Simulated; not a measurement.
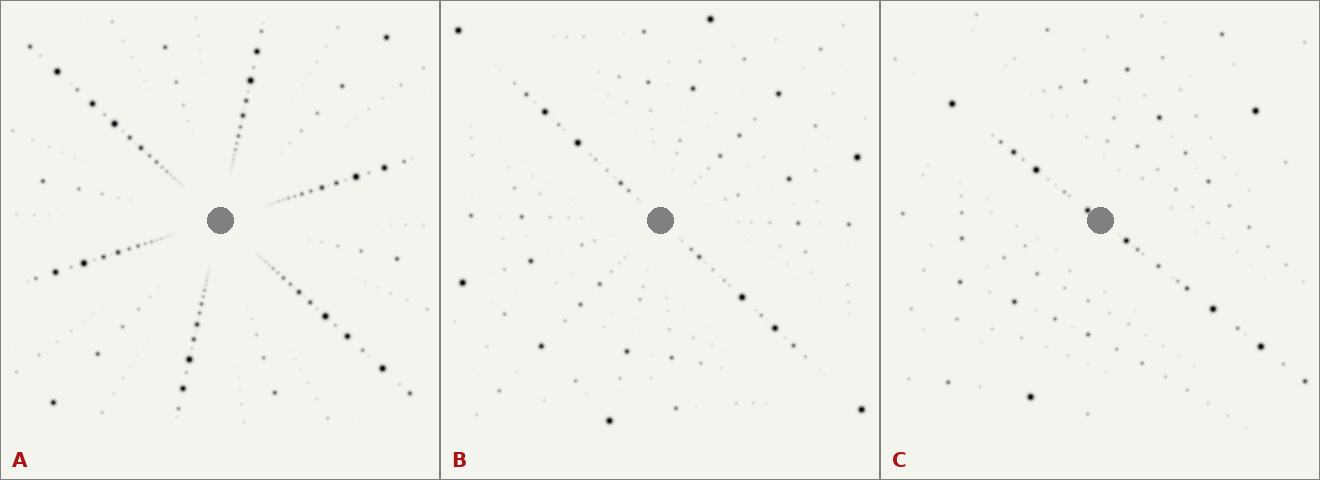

Simulated back-reflection Laue patterns (white X-rays, 0.45 to 2.2 Å, flat plate covering ±45° about the beam, kinematic intensities, seen from the source). Crystal: V, space group P6_3/mmc (No. 194), a = 2.60 Å, c = 4.66 Å (hexagonal axes). Structure: the input geometry of an electronic-structure calculation (not necessarily at equilibrium); the starting structure was generated, so it need not be a known form of this composition.

```cif
data_structure
_symmetry_space_group_name_H-M 'P6_3/mmc'
_symmetry_Int_Tables_number 194
_cell_length_a 2.5984
_cell_length_b 2.5984
_cell_length_c 4.6630
_cell_angle_alpha 90.000
_cell_angle_beta 90.000
_cell_angle_gamma 120.000
_cell_volume 27.26
loop_
_atom_site_label
_atom_site_type_symbol
_atom_site_symmetry_multiplicity
_atom_site_Wyckoff_symbol
_atom_site_fract_x
_atom_site_fract_y
_atom_site_fract_z
_atom_site_occupancy
V1 V 2 d 0.33333 0.66667 0.75000 1
```

> The directions [001], [210], [211] point towards the source, in some order. Which is which?

A: [001], symmetry 6mm (a sixfold axis with mirror lines). B: [210], symmetry 2mm (a twofold axis with two mirror lines). C: [211], symmetry m (one mirror line). The Laue class is 6/mmm.

The calculation behind this (2 atoms in its input, 2 SCF iterations) took 26 s (wall time) on 2 threads (processor not recorded). The program was a development build.
